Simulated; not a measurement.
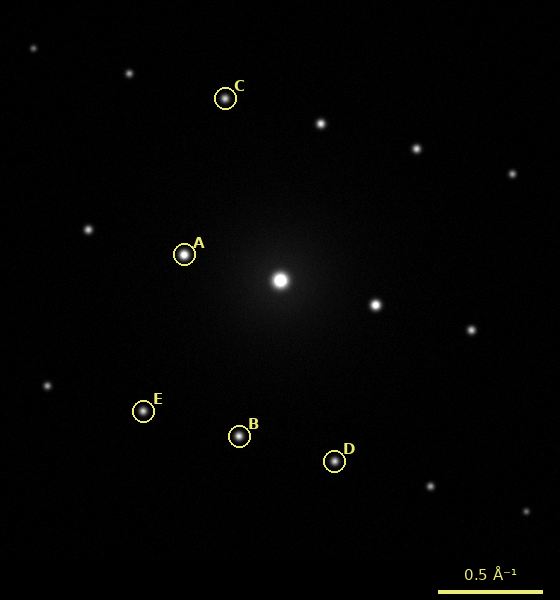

The pattern is a kinematic simulation for 80 kV electrons (no multiple scattering; isotropic B = 0.5 Å²). The zone axis points towards the electron source and the pattern is seen from the source side.

Cu, space group P6_3/mmc (No. 194), a = 2.57 Å, c = 4.19 Å (hexagonal axes). Structure: coordinates from a relaxation at fixed volume with DFT r2SCAN, scalar-relativistic, plane waves, PAW; the starting structure was generated, so it need not be a known form of this composition.

```
Cu
1.0
     2.56896    0.00000    0.00000
    -1.28448    2.22478    0.00000
     0.00000    0.00000    4.18892
Cu
2
Direct
  0.33333 0.66667 0.75000
  0.66667 0.33333 0.25000
```

Spot A is indexed 0 0 -2 and spot B -1 2 0.

What are the indices of the remaining marked spots?

Answer. C = A − B = 1 -2 -2 (d = 1.095 Å). D = −A + B = -1 2 2 (d = 1.095 Å). E = A + B = -1 2 -2 (d = 1.095 Å).

Find the zone axis.

Answer. The cross product of A and B is parallel to [210]; every spot obeys hu + kv + lw = 0.

What are the spacings of A and B and the angle between them?

Answer. d(A) = 2.094 Å, d(B) = 1.284 Å, and the angle is 90.0°.

Cost: the r2SCAN fixed-volume relaxation behind this (2 atoms in its input) took 28 s on 2 threads (processor not recorded). The program was a development build.
